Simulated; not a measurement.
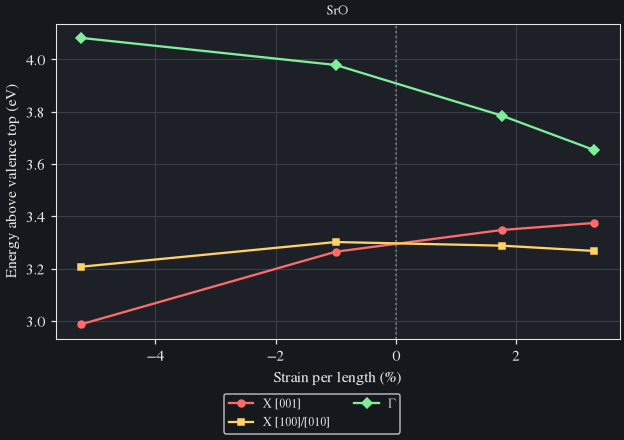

Lowest conduction level at each named k point, counted from the valence-band top at Γ. One run is left out (dotted line).

System: rocksalt SrO, space group Fm-3m, 2 atoms in the primitive cell, relaxed with r2SCAN; unstrained, cubic a = 5.160 Å. The cell is strained along z with the other two lengths held; symmetry fixes the atoms. Points keep the names of the unstrained cell; those that the strain makes unlike carry their directions on the cubic axes x, y, z. Computed with an electronic-structure code: PBE, built-in PAW set, no spin polarisation, no spin-orbit coupling, 8×8×8 k mesh, 420 eV cutoff, Fermi-Dirac smearing of 0.02 eV.

| strain | X [001] (eV) | X [100]/[010] (eV) | Γ (eV) |
| --- | --- | --- | --- |
| −5.23 % | 2.99 | 3.21 | 4.08 |
| −1 % | 3.26 | 3.30 | 3.98 |
| +1.76 % | 3.35 | 3.29 | 3.78 |
| +3.29 % | 3.37 | 3.27 | 3.65 |

### What does the missing run, at 0 %, give?

Fits through the other points give 3.30 eV at X [001], 3.30 eV at X [100]/[010] and 3.92 eV at Γ (parabolas). The run itself gives 3.32, 3.32 and 3.93 eV, within 0.02 eV of the estimates.

### How does the strain split the X points of the conduction band?

Unstrained, the X points are equivalent. At −5.23 % the lowest conduction level is 2.99 eV at X [001] and 3.21 eV at X [100]/[010] above the valence top, a splitting of 0.22 eV, or 42 meV for each 1 % of strain on average.

The strain splits the threefold valence top at Γ, and levels count from its highest part. LDA, GGA and most meta-GGA functionals understate gaps.

Cost: 5 timed runs behind this (PBE single point; inputs of 2 atoms) needed 0.5 to 1.1 s of wall time each (median 0.68 s), on 2 to 4 threads of Arm Neoverse N1 (where recorded). Launch command of the longest: `dft run input.yaml --threads 4 --pin off --max-ram 3686MiB --backend cpu --events-out ev --progress --plain --runs-dir out`. Some hosts were shared with other jobs. The program was a development build.
